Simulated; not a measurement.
Input file:

```
crystal:
  lattice:
    - [3.3002360792, 0.0, 0.0]
    - [-1.6501180396, 2.8580882831, 0.0]
    - [0.0, 0.0, 5.255222052]
  atoms:
    - { symbol: Be, position: [0.0, 0.0, 0.0] }
    - { symbol: Be, position: [0.0, 0.0, 0.5] }
    - { symbol: S, position: [0.3333333333, 0.6666666667, 0.25] }
    - { symbol: S, position: [0.6666666667, 0.3333333333, 0.75] }
  host: atoms
kpoints:
  mp_grid: { grid: [6, 6, 4] }
  band_path:
    path:
      - [0.0, 0.0, 0.0]
      - [0.5, 0.0, 0.0]
      - [0.3333333333, 0.3333333333, 0.0]
      - [0.0, 0.0, 0.5]
      - [0.5, 0.0, 0.5]
      - [0.3333333333, 0.3333333333, 0.5]
    npoints: 1
hamiltonian:
  xc:
    exchange: pbe
    correlation: pbe
    exx: { coeff: inverse_dielectric }
scf:
  occupations: { method: fixed }
  n_extra_bands: 5
output:
  forces: true
  stress: true
  eigenvalues: true
  write_density: true
  write_potential: true
  elf: true
  volumetric_format: npy
```

Run with:

```sh
dft run input.yaml --threads 2 --pin off --max-ram 2211MiB --backend cpu --events-out ev --progress --plain --runs-dir out
```

Below, planes, directions and counts refer to the conventional cell (a = 3.30 Å, b = 3.30 Å, c = 5.26 Å, α = 90.00°, β = 90.00°, γ = 120.00°).

Space group P6₃/mmc; started from the NiAs prototype, which need not be the ambient phase.

All numbers below come from DFT, dielectric-dependent PBE0 (fraction 1/eps_inf of PBE), plane waves, PAW.

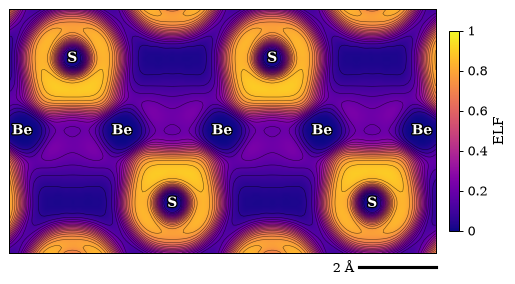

BeS. Electron localisation function on the (110) plane of the conventional cell.

Core electrons are frozen (PAW), and the valence fields are smoothed inside the atomic spheres.

Q: Describe what can be read from this map.

A: The section cuts through Be and S sites. Be–S (2.31 Å): the ELF peaks at about 0.90 in the valence shell of S, 0.9 Å from its nucleus, and is about 0.85 at the midpoint.

Q: Does the calculation give a band gap?

A: It is gapped, with a Kohn–Sham gap of 2.1 eV on the k-point mesh, an upper bound to the gap of this method.

The run behind this (4 atoms in its input) took 57 s (wall time) on 2 threads of Arm Neoverse V1, with a peak memory of 1.1 GiB. The machine was shared, and the program was a development build.
